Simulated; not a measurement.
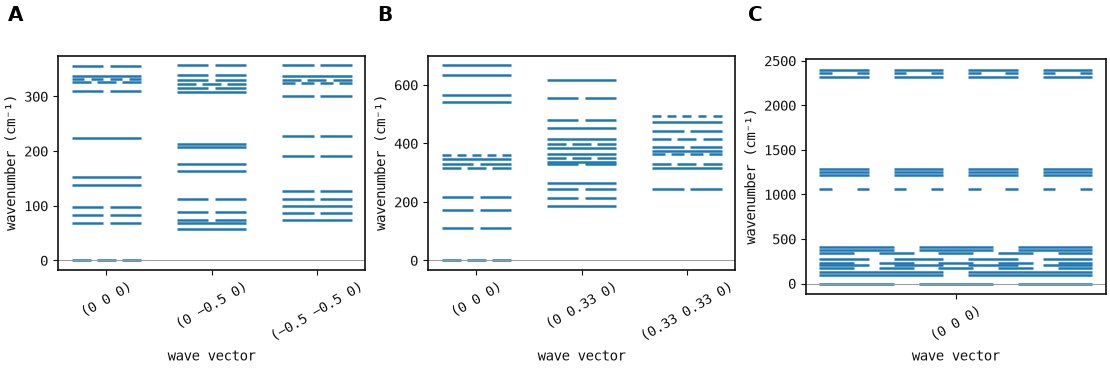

Each panel shows the phonon frequencies at several wave vectors (in fractions of the reciprocal vectors of the given cell) for one of these solids: InGa₃P₄, P-4m2 (No. 115), 22.2 Å³/atom; LiBH₄, Pnma (No. 62), 8.9 Å³/atom; MgO, P6_3/mmc (No. 194), 9.7 Å³/atom.

Calculation: harmonic phonon frequencies at the irreducible points of a q mesh with atoms at rest in the given cell, q in fractions of the reciprocal cell vectors, no long-range term at q = 0, imaginary frequencies are negative, the first points where there are many; plane waves with PAW datasets. Level: PBE, no spin polarisation.

Which panel belongs to which solid?

Answer. A is InGa₃P₄ (modes from 0.0 to 359.2 cm⁻¹); B is MgO (modes from 0.0 to 667.2 cm⁻¹); C is LiBH₄ (modes from 0.0 to 2420.4 cm⁻¹).

For InGa₃P₄, limits of the calculation: response not fully shown to be converged on the k mesh; vibrations at or below zero.

Cost: 3 timed runs behind this (PBE phonon) took 7.7 to 18 min of wall time each, on 1 to 4 threads of various Arm Neoverse and Intel Xeon processors. The hosts were shared, and the program was a development build.
